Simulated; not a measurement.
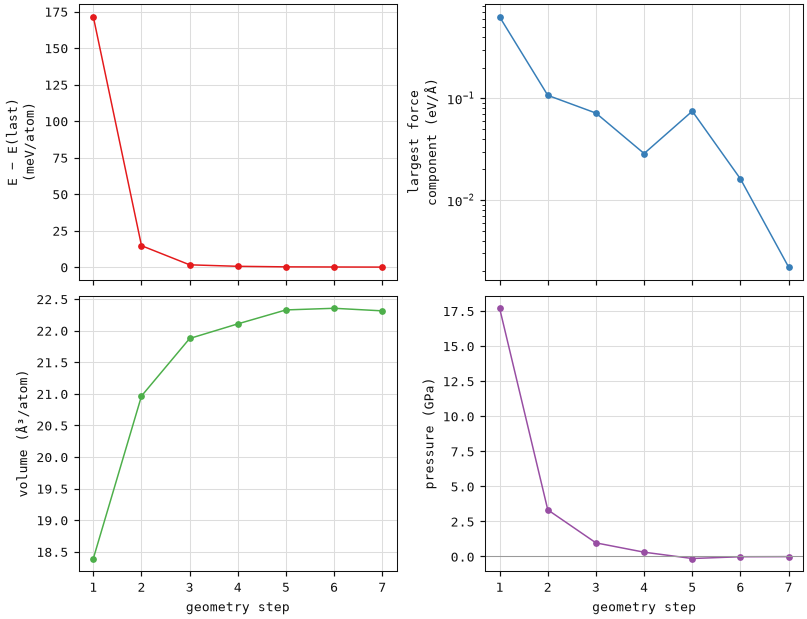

History of a geometry optimisation. As$_{2}$Se$_{3}$ (R-3m, 5 atoms in the cell); DFT, PBE-D3(BJ), plane waves, PAW; cutoff 420 eV, 8×8×8 k-mesh, Fermi–Dirac smearing of 0.02 eV. Atoms and cell relax. A closing SCF on a freshly chosen basis isn't drawn.

The optimisation met its thresholds at geometry 7, counting the start as the first. The energy fell by about 170 meV/atom from the first step to the last. The largest force component goes from about 0.63 eV/Å at the start to 2.2 × 10⁻³ eV/Å at the end. The volume grows from 18.4 to 22.3 Å³ per atom (+21 %), as the pressure goes from 18 GPa to about 0 GPa.

The PBE-D3(BJ) relaxation behind this (5 atoms in its input) took 54 s of wall time on 2 threads (processor not recorded). The program was a development build.
